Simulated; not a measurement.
# Band-structure calculation of ZrO₂

The run: band-structure calculation of ZrO₂ (I4/mmm, 3 atoms in the cell). Method and program: DFT, PBE, plane waves, PAW, no spin polarisation.

The structure was built on a prototype by a generator. The geometry comes from this level: r2SCAN (a point of a series of strains). It belongs to a series of runs on one base structure; here: uniaxial_x strain +1.8%. Figures and captions count atoms from 1; the log counts them from 0 in places.

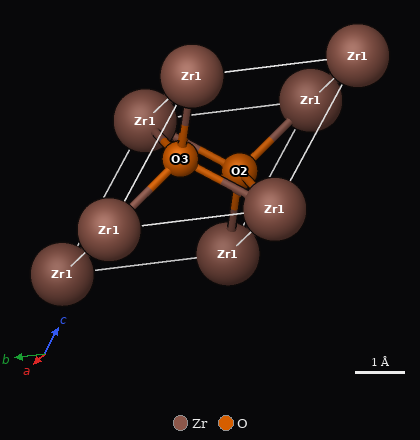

*The input geometry (ball-and-stick view of the reduced cell, seen at an oblique angle; atoms are numbered from 1 in the order of the input).*

Input file
```yaml
crystal:
  lattice:
    - [0.0, 2.5447135875, 2.5447135875]
    - [2.5892460753, 0.0, 2.5447135875]
    - [2.5892460753, 2.5447135875, 0.0]
  atoms:
    - { symbol: Zr, position: [0.0, 0.0, 0.0] }
    - { symbol: O, position: [0.25, 0.25, 0.25] }
    - { symbol: O, position: [0.75, 0.75, 0.75] }
kpoints:
  mp_grid: { grid: [8, 8, 8] }
  band_path:
    path:
      - [0.0, 0.0, 0.0]
      - [0.5, 0.0, 0.5]
      - [0.625, 0.25, 0.625]
      - [0.375, 0.375, 0.75]
      - [0.5, 0.5, 0.5]
      - [0.5, 0.25, 0.75]
    npoints: 1
hamiltonian:
  xc: pbe
scf:
  occupations: { method: fermi_dirac, width: 0.02 }
  n_extra_bands: 4
output:
  forces: true
  stress: true
  eigenvalues: true
```

Hardware: 4 threads of an Arm (aarch64) CPU, shared host.

Output
```
scf.n_extra_bands = 4 over 12 filled bands (N_el = 24.0): the run solves 16 bands
Engine: dft, aarch64-unknown-linux-gnu
Pseudopotentials: kind: paw
Pseudopotential: Zr, paw, valence charge 12, recommended cutoff 420 eV (normal), Zr.paw
Pseudopotential: O, paw, valence charge 6, recommended cutoff 420 eV (normal), O.paw
Functional definition: PBE
  parameter kappa = 0.804
  parameter beta = 0.06672455060314922
  exchange = pbe_x(kappa = kappa, mu = beta*pi^2/3)
  correlation = pbe_c(beta = beta)
Crystal: 3 atoms, lattice volume = 33.534 Å³
Basis set: ecut = 420 eV, 645 PW (Γ), exchange–correlation on 50×50×50 points (8 copies of the dense FFT grid, shifted against one another)
Bands: 16, of which v1, the nominal top of the filled ones, is band 12 counted from 1 (11 counted from 0)
Symmetry: 16 space group operations
Space group: I4/mmm (ITA 139), of the structure as read, at distance tolerance 3.2e-5 Å
k-points: 59 of 512
Non-local potential: Zr, projectors of the file, l = 0: 3, l = 1: 2, l = 2: 2, l = 3: 2
Non-local potential: O, projectors of the file, l = 0: 2, l = 1: 2, l = 2: 1
PAW form: soft (Blöchl's): semilocal exchange-correlation on the pseudo side does not see the compensation charge
PAW one-centre angular grid: Zr, 590 points (default); XC on 64 Gauss nodes
PAW one-centre angular grid: O, 110 points (default); XC on 64 Gauss nodes
Initial density: superposition of atomic densities (neutral atoms: chi_scale 0, normalization atom), corrected by the library's trained network
Initial wavefunctions: pseudopotential atomic-orbital guess
Functional: x = pbe(κ = 0.804, μ = 0.2195149727645171), c = pbe(β = 0.06672455060314922)
SCF iter   1: F=—  HF=-5323.811344 eV  |F-HF|=—  |Δ(HF+E_count)|=         —  Δρ=2.22e-3  dr2=1.18e-3  ethr=1.77e-3  ⟨swp⟩=6.0  Hψ=4434  notcnv=0
preconditioner: auto → none  [insulator: Δε(μ)=3.197 eV  Ē_g=17.139 eV  σ=0.020 eV  W_gap=1.00  n_scr=14 (ndim 8)  ℏωp=30.1 eV  f_vac=0.025  D(μ)=0.00/eV (n_scr^D=0)  ε∞_Penn≈4.1]
SCF iter   2: F=—  HF=-5323.811276 eV  |F-HF|=—  |Δ(HF+E_count)|=   6.83e-5  Δρ=1.59e-3  dr2=6.95e-4  ethr=4.92e-6  ⟨swp⟩=2.1  Hψ=2351  notcnv=0
SCF iter   3: F=—  HF=-5323.811131 eV  |F-HF|=—  |Δ(HF+E_count)|=   1.45e-4  Δρ=5.72e-4  dr2=1.80e-5  ethr=2.90e-6  ⟨swp⟩=2.0  Hψ=1379  notcnv=0
SCF iter   4: F=—  HF=-5323.811282 eV  |F-HF|=—  |Δ(HF+E_count)|=   1.51e-4  Δρ=1.64e-4  dr2=1.61e-6  ethr=7.52e-8  ⟨swp⟩=2.0  Hψ=1471  notcnv=0
iter 5 did not close the SCF: its close was put off for the readings that it lacked (scf_convergence_deferred on its scf_iter line)
SCF iter   5: F=-5323.811289 eV  HF=-5323.811289 eV  |F-HF|=4.00e-8  |Δ(HF+E_count)|=   7.39e-6  Δρ=1.27e-5  dr2=1.56e-8  ethr=6.72e-9  ⟨swp⟩=2.0  Hψ=1651  notcnv=0
SCF iter   6: F=-5323.811289 eV  HF=-5323.811289 eV  |F-HF|=8.28e-10  |Δ(HF+E_count)|=   4.79e-8  Δρ=2.47e-6  dr2=1.40e-9  ethr=6.52e-11  ⟨swp⟩=2.0  Hψ=3232  notcnv=0
SCF 1 converged in 6 iterations: F = -5323.811289 eV  dr2 = 1.40e-9
  greatest PAW one-centre occupation: 0.995 electrons in one spin orbital (limit 2), on the Zr atom at site 0 (counted from 0), in its partial waves of l = 0
NSCF: frozen V_eff on 6 k-points
SCF converged after 6 iterations
Free energy (F): -5323.811289 eV
Harris-Foulkes:  -5323.811289 eV  (|F-HF|=8.28e-10)
Internal energy: -5323.811289 eV  (E = F + TS)
E sigma→0 (E₀):  -5323.811289 eV
Fermi energy:    13.530596 eV
--- Per-component energies (eV) ---
  E_band       = -67.315418
  E_kinetic    = 686.424406
  E_local      = -1153.000311  (includes V_loc(G=0)·N_el)
  E_nonlocal   = 171.100590
  E_hartree    = 380.229038
  E_xc         = -311.724121
  E_vxc        = -382.518584  (∫ρ·V_xc dr)
  E_paw        = -3268.695972  (= ΣΔE_a)
  E_vpaw       = -149.783851  (= ΣTr[D̂ρ^β])
  E_aug_tail   = 0.004996  (compensation charges beyond the density's cutoff)
  E_ewald      = -1828.149915
  E_smearing   = -0.000000  (= −TS)
  E_closure    = 0.000000  (closes the sum)
  Σ components = -5323.811289   (vs F -5323.811289, Δ=0.00e0)
--- Forces (eV/Å), atoms counted from 1 ---
  atom   1  Zr     0.00000000     0.00000000     0.00000000
  atom   2  O      0.00000000     0.00000000     0.00000000
  atom   3  O      0.00000000     0.00000000     0.00000000
  max |Σ_I F_I| component: 8.67e-19 eV/Å
--- Stress (GPa, compression-positive) ---
       -5.355878       0.000000       0.000000
        0.000000       2.056837       0.000000
        0.000000       0.000000       2.056837
  P = ⅓ Tr σ = -0.4141 GPa (-4.141 kbar)
--- Band table (eV; the first three rows and the last of 59) ---
  k-point 0: bands = ["-36.2854", "-14.1046", "-14.1046", "-14.0968", "-6.2385", "-3.7374", "6.7411", "6.7411", "6.7588", "11.2088", "11.4253", "11.4253", "15.1049", "15.2658", "18.3388", "21.0277"]
  k-point 1: bands = ["-36.2792", "-14.2046", "-14.1136", "-14.1094", "-6.0318", "-3.8873", "6.8912", "6.8966", "7.1521", "10.9070", "11.0949", "11.1478", "15.3925", "15.5278", "18.8070", "20.5354"]
  k-point 2: bands = ["-36.2641", "-14.4365", "-14.1353", "-14.1342", "-5.5815", "-4.1624", "7.2469", "7.2648", "8.1112", "10.2421", "10.5674", "10.6485", "15.8253", "15.8862", "18.5803", "20.3996"]
  k-point 58: bands = ["-36.2275", "-14.5411", "-14.5411", "-14.2573", "-4.5531", "-4.5531", "7.1948", "7.2408", "9.4782", "9.4782", "10.6366", "11.7613", "16.1553", "16.4733", "18.1077", "18.1077"]
```

File bands.tsv
```
# k_distance	band_0	band_1	band_2	band_3	band_4	band_5	band_6	band_7	band_8	band_9	band_10	band_11	band_12	band_13	band_14	band_15
# fermi_ev = 13.530596
# lock_threshold_ev = 1e-6
# [0, 0, 0] at k_distance = 0.000000
# [0.5, 0, 0.5] at k_distance = 1.234556
# [0.625, 0.25, 0.625] at k_distance = 1.667301
# [0.375, 0.375, 0.75] at k_distance = 2.414666
# [0.5, 0.5, 0.5] at k_distance = 3.168523
# [0.5, 0.25, 0.75] at k_distance = 4.041486
# levels_relative_to = fermi_ev
# free_energy_ev = -5323.811289
# largest_residual_norms_ev = 1.377e-3 1.305e-4 7.212e-4 9.453e-4 2.409e-4 5.405e-4 5.676e-4 1.015e-3 1.469e-3 9.552e-4 6.389e-4 9.046e-4 1.329e-3 1.225e-3 1.258e-3 1.267e-3
0.000000	-49.816007	-27.635196	-27.635196	-27.627378	-19.769136	-17.267991	-6.789512	-6.789512	-6.771777	-2.321817	-2.105267	-2.105267	1.574293	1.735215	4.808162	7.497146
1.234556	-49.758175	-28.314924	-27.808652	-27.784802	-18.469693	-17.723840	-7.480653	-4.823920	-4.717290	-3.309350	-3.013805	-1.588795	2.077384	3.008290	4.096733	5.443935
1.667301	-49.759699	-28.179437	-27.959733	-27.764673	-18.315127	-17.880438	-6.890383	-5.228373	-4.695284	-3.851387	-2.844506	-1.917050	2.288240	3.017317	4.421462	4.891298
2.414666	-49.759699	-28.179437	-27.959733	-27.764673	-18.315127	-17.880438	-6.890383	-5.228373	-4.695284	-3.851387	-2.844506	-1.917050	2.288240	3.017317	4.421462	4.891298
3.168523	-49.773177	-28.265259	-27.699241	-27.696192	-18.819337	-17.650577	-5.827082	-5.741702	-4.147815	-4.108991	-3.283643	-3.271195	2.242561	2.309455	4.268878	6.625214
4.041486	-49.758137	-28.071711	-28.071711	-27.787863	-18.083728	-18.083728	-6.335776	-6.289746	-4.052402	-4.052402	-2.894011	-1.769332	2.624730	2.942691	4.577064	4.577064
```

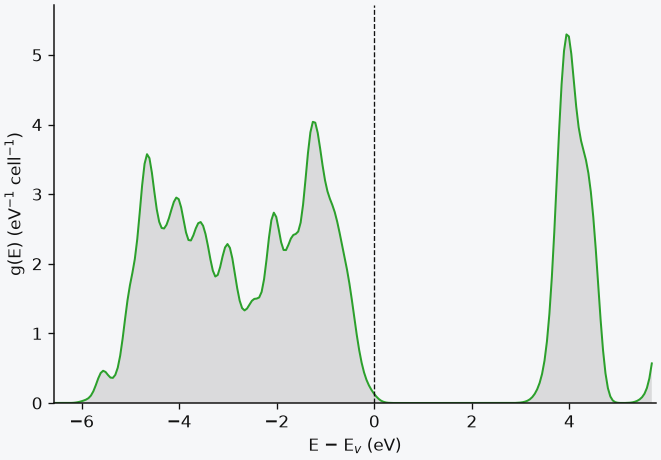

*Density of states (the curve is built from the levels of the k mesh with Gaussians 0.3 eV wide, which also blur the band edges), with energies from the valence-band top.*

There is a gap of 3.16 eV on the k-point mesh. Small ripples come from the finite k-point mesh.

Key numbers

| quantity | value |
| --- | --- |
| outcome | converged |
| space group (tolerance 0.01 Å) | I4/mmm (139) |
| electrons treated | 24 |
| free energy | −5323.8113 eV |
| Fermi energy | 13.531 eV |
| gap on the k-point mesh | 3.16 eV |
| pressure | −0.41 GPa |
| largest force (length of the vector) | under 0.001 eV/Å |
| wall time | 0.94 s (CPU time 2.7 s) |
| peak memory | 0.32 GiB |
